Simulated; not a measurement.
System: TaRu.

The calculation's input:

```
crystal:
  lattice:
    - [0.44325, 0.090852, 5.342775]
    - [0.675945, 7.031945, 2.752864]
    - [-6.606066, -0.408894, 2.273879]
  atoms:
    - { symbol: Ru, position: [0.507982916, 0.2152899097, 0.3266329539] }
    - { symbol: Ta, position: [0.0332740694, 0.1697505536, 0.2979630414] }
    - { symbol: Ru, position: [0.2452988666, 0.7868111652, 0.1788065095] }
    - { symbol: Ta, position: [0.7284268165, 0.8390751151, 0.1895272937] }
    - { symbol: Ta, position: [0.145644403, 0.2888745114, 0.6834731467] }
    - { symbol: Ru, position: [0.6287789179, 0.3411463109, 0.6942307562] }
    - { symbol: Ta, position: [0.5811473178, 0.6880979405, 0.8105296541] }
    - { symbol: Ru, position: [0.0721823744, 0.6842119604, 0.8078649272] }
    - { symbol: Ru, position: [0.3662012997, 0.9126395014, 0.5463875629] }
    - { symbol: Ta, position: [0.8409420161, 0.9581704153, 0.5749887118] }
    - { symbol: Ru, position: [0.9370864372, 0.5639796199, 0.4364821033] }
    - { symbol: Ta, position: [0.4370930206, 0.5639682368, 0.4365119137] }
    - { symbol: Ru, position: [0.9371143774, 0.0639676411, 0.9364776393] }
    - { symbol: Ta, position: [0.4371312794, 0.0639229962, 0.9364685555] }
    - { symbol: Ta, position: [0.2929963705, 0.4398121317, 0.0624912961] }
    - { symbol: Ru, position: [0.8018987692, 0.4437619224, 0.0651419214] }
basis:
  ecutwfc: 500
kpoints:
  mp_grid: { grid: [6, 5, 5] }
hamiltonian:
  xc: r2scan
scf:
  occupations: { method: gaussian, width: 0.1 }
  n_extra_bands: 8
output:
  forces: true
  stress: true
  eigenvalues: true
  populations: true
  dos:
    method: { smearing: { sigma: 0.1, scheme: gaussian } }
    projected: true
    de: 0.02
  write_density: true
  write_potential: true
  elf: true
  volumetric_format: npy
```

Launched as:

```sh
dft run input.yaml --threads 4 --pin off --max-ram 9216MiB --backend cpu --events-out ev --progress --plain --runs-dir out
```

Below, planes, directions and counts refer to the conventional cell (a = 5.36 Å, b = 7.00 Å, c = 7.41 Å, α = 78.59°, β = 70.75°, γ = 75.83°).

Space group P-1; a generated structure, not necessarily the stable one; computed without spin polarisation.

Level of theory: DFT r2SCAN, scalar-relativistic, plane waves, PAW.

Q: What can the converged valence pseudo-density and electron localisation function tell about the bonding?

A: Ta–Ru (2.62 Å): the density is about 0.46 e/Å³ at the midpoint; the ELF is about 0.35 at the midpoint.
Ta–Ru (2.66 Å): ρ is about 0.43 e/Å³ halfway; the ELF is about 0.35 at the midpoint.
Ta–Ru (2.66 Å): ρ at the midpoint is about 0.43 e/Å³; the ELF is about 0.35 at the midpoint.
Ta–Ru (2.75 Å): ρ at the midpoint is about 0.36 e/Å³; the ELF is about 0.30 at the midpoint.

Q: Metal or insulator at this level of theory?

A: It has no gap at the Fermi level in this calculation.

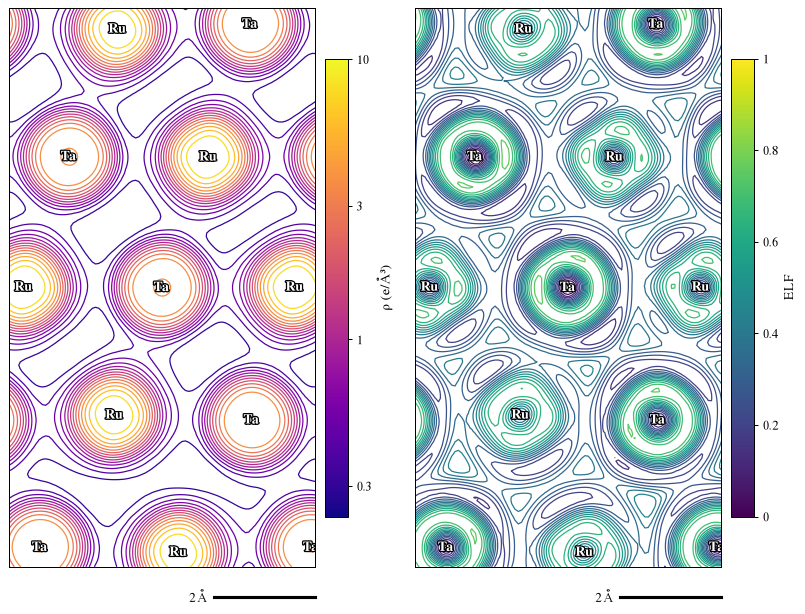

Computed valence pseudo-density and electron localisation function on the (011̄) plane of the conventional cell, in this order. 

In a PAW calculation such maps are meaningful between the atoms, not at the nuclei.

Time and hardware: the r2SCAN single point behind this (16 atoms in its input) took 3.7 min on 4 threads of AMD EPYC 7R43 (Zen 3), with a peak memory of 2.9 GiB. The host was shared, so the time is rough. The program was a development build.
